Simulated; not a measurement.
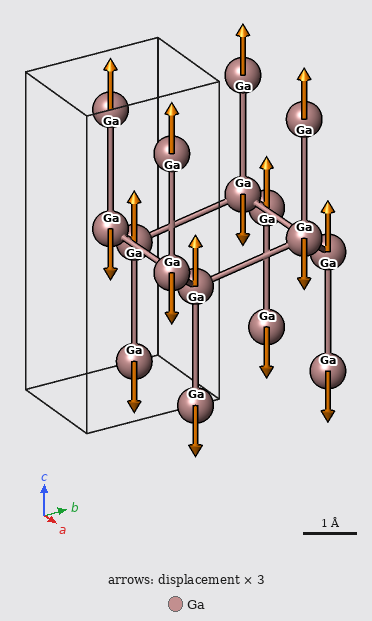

A relaxation of solid Ga (built on the lonsdaleite_194 type) (coarse preliminary run). The starting structure is drawn; orange arrows show the displacements (the part carried along by the change of the cell is left out), magnified 3 times.

The picture is a ball-and-stick view of the cell of the calculation, repeated 2 × 2 × 1 with one cell outlined, seen slightly off an axis.

Case: lonsdaleite type (P6_3/mmc, No. 194).

Theory: DFT r2SCAN, scalar-relativistic, plane waves, PAW.

Input
```yaml
crystal:
  lattice:
    - [3.7939027096, 0.0, 0.0]
    - [-1.8969513548, 3.285616126, 0.0]
    - [0.0, 0.0, 6.2599394708]
  atoms:
    - { symbol: Ga, position: [0.3333333333, 0.6666666667, 0.4375] }
    - { symbol: Ga, position: [0.6666666667, 0.3333333333, 0.9375] }
    - { symbol: Ga, position: [0.6666666667, 0.3333333333, 0.5625] }
    - { symbol: Ga, position: [0.3333333333, 0.6666666667, 0.0625] }
basis:
  ecutwfc: 500
kpoints:
  mp_grid: { grid: [6, 6, 4] }
hamiltonian:
  xc: r2scan
scf:
  occupations: { method: gaussian, width: 0.1 }
  lower_state_search: "off"
output:
  forces: true
  stress: true
  eigenvalues: true
relax:
  adjacent_minimum: "off"
  f_tol: 0.04
  max_steps: 70
  cell: { stress_tol: 0.4 }
```

**What happened in the run?**

The largest moves relative to the cell, 0.34 Å, are those of Ga1, Ga2, Ga3 and Ga4. Ga1 goes along +c. The volume changes by +14.9 %, with a = b 3.794 → 4.353 Å (+14.7 %), c 6.260 → 5.467 Å (−12.7 %). Among the contacts that change: Ga1–Ga4 3.912 → 2.728 Å, Ga1–Ga4 (another image) 2.347 → 2.739 Å, Ga1–Ga3 2.326 → 2.513 Å. New near contacts form: Ga1–Ga4 (3.91 → 2.73 Å), Ga2–Ga3 (3.91 → 2.73 Å). Bond angles that change, for instance: Ga3–Ga1–Ga4 109.7° → 89.9°, Ga3–Ga1–Ga3 109.3° → 120.0°. The space group, which depends on the tolerance, stays P6_3/mmc (No. 194). The energy falls by 340 meV per atom in 7 accepted moves (8 points after the start). Largest force component: 0.037 eV/Å at the start, 0.01 eV/Å at the end. The pressure goes from 15.56 to 0.03 GPa. The SCF was repeated once at an unchanged geometry on a basis and grid sized afresh for the cell, which shifted the energy by 2.0 meV per atom at most.

Timing: the r2SCAN cell relaxation behind this (4 atoms in its input) took 57 s of wall time on one thread (processor not recorded). The program was a development build.
